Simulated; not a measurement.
Input file:

```
crystal:
  lattice:
    - [1.5633557618, 0.9355346911, 5.4385484347]
    - [-1.5633557618, 0.9355346911, 5.4385484347]
    - [0.0, -1.8710693821, 5.4385484347]
  atoms:
    - { symbol: Na, position: [1.0, 0.0, 0.0] }
    - { symbol: In, position: [0.5, 0.5, 0.5] }
    - { symbol: O, position: [0.2401997484, 0.2401997484, 0.2372269835] }
    - { symbol: O, position: [0.7598002516, 0.7598002516, 0.7627730165] }
kpoints:
  mp_grid: { grid: [10, 10, 10] }
  band_path:
    path:
      - [0.0, 0.0, 0.0]
      - [0.5, 0.5, 0.5]
      - [0.8136062657, 0.1863937343, 0.5]
      - [0.5, -0.1863937343, 0.1863937343]
      - [0.5, 0.0, 0.0]
      - [0.3431968671, -0.3431968671, 0.0]
      - [0.6568031329, 0.0, 0.3431968671]
      - [0.5, 0.0, 0.5]
    npoints: 1
hamiltonian:
  xc: r2scan
scf:
  occupations: { method: fixed }
  n_extra_bands: 5
output:
  forces: true
  stress: true
  eigenvalues: true
  write_density: true
  write_potential: true
  elf: true
  volumetric_format: npy
```

Command:

```sh
dft run input.yaml --threads 4 --pin off --max-ram 3686MiB --backend cpu --events-out ev --progress --plain --runs-dir out
```

Below, planes, directions and counts refer to the conventional cell (a = 5.61 Å, b = 3.13 Å, c = 5.75 Å, α = 90.00°, β = 108.99°, γ = 90.00°).

Space group C2/m; started from the I-III-VI2 or I-V-VI2 ordering on rocksalt lattice prototype, which need not be the ambient phase; changed on purpose from its base cell (uniaxial x strain -3.5%); computed pressure about 5 GPa in this cell.

The calculation used DFT, r2SCAN, plane waves, PAW.

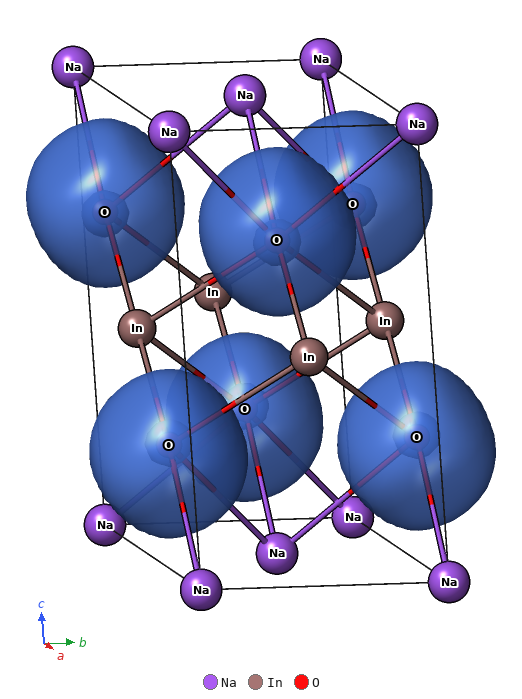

NaInO$_{2}$. Isosurface of the electron localisation function at 0.6 (blue), seen slightly off an axis. Core shells and regions of very low density are left out. Sticks mark near contacts.

### What do the ELF domains correspond to?

The ELF exceeds this value in four regions wrapped around O (the valence shell of each), counted in one cell of 8 atoms. Any copies at cell faces, edges or corners count once. Along the contacts the grid gives the following. In–O (2.17 Å): the ELF peaks at about 0.80 in the valence shell of O, 0.6 Å from its nucleus, and is about 0.15 at the midpoint: no localised pair shows between them. Na–O (2.38 Å): the ELF is about 0.10 at the midpoint (a closed-shell, largely ionic contact).

### Metal or insulator at this level of theory?

It is gapped, with a Kohn–Sham gap of 2.8 eV on the k-point mesh, an upper bound to the gap of this method.

Time and hardware: the r2SCAN single point behind this (4 atoms in its input) took 6 s of wall time on 4 threads (processor not recorded). The program was a development build.
